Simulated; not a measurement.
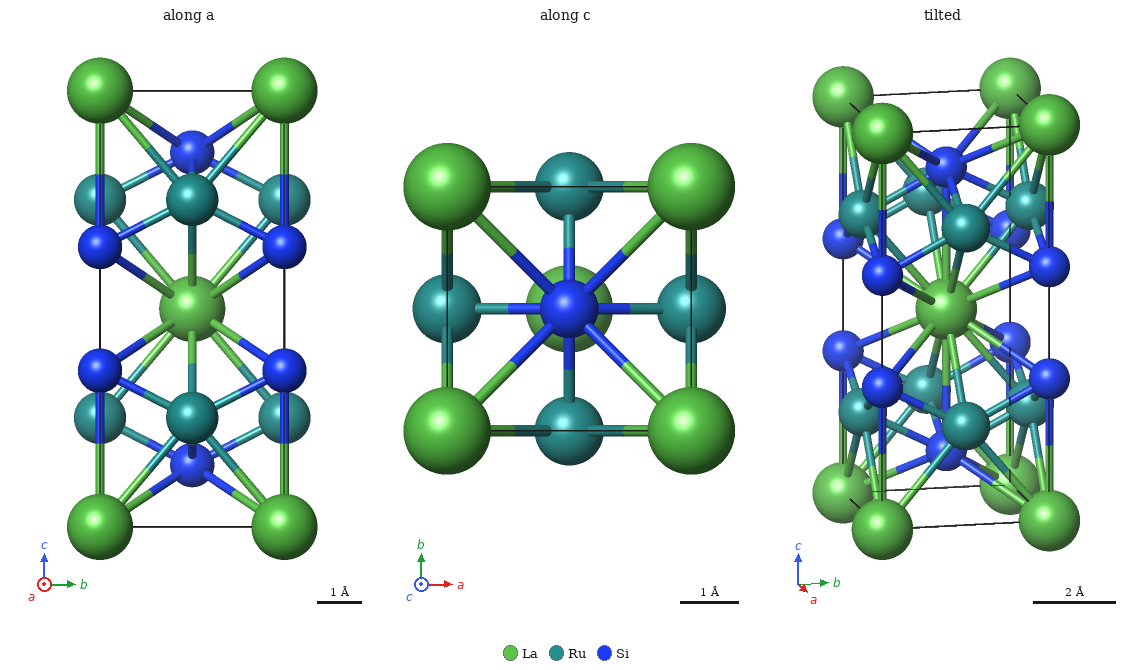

Structure drawing (ball-and-stick), viewed along the a axis, along the c axis and slightly off an axis. The frame is the conventional unit cell; atoms at its boundary are shown with their periodic copies.

Size of the cell: a = 4.23 Å, b = 4.23 Å, c = 10.00 Å, α = 90.00°, β = 90.00°, γ = 90.00°.

Q: Determine the stoichiometry.

A: LaSi2Ru2. The cell holds 2 La, 4 Si, 4 Ru, counting shared atoms by their share.

Q: What lattice type does the structure have?

A: Body-centred tetragonal.

Q: Which space group does it belong to?

A: I4/mmm (No. 139), with La on 2a, Ru on 4d and Si on 4e.

Q: Which known structure type is this?

A: ThCr₂Si₂ type.

Q: Which atoms are bonded to La?

A: Ten Si and eight Ru (about 3.3 to 3.6 Å to Si, 3.3 Å to Ru). Some metal-metal contacts may not be counted.

Q: Describe the bonded network.

A: The bonds build a three-dimensional framework.

The initial geometry was a structure type known for this compound. Earlier steps of the study may have refined or changed the cell and positions. An electronic-structure calculation with the program was run on it.

Run time: the r2SCAN single point behind this (5 atoms in its input) took 87 s (wall time) on 4 threads of Arm Neoverse N1, with a peak memory of 1.3 GiB. Command: `dft run input.yaml --threads 4 --pin off --max-ram 8192MiB --backend cpu --events-out ev --progress --plain --runs-dir out`. The host was shared, so the time is rough. The program was a development build.
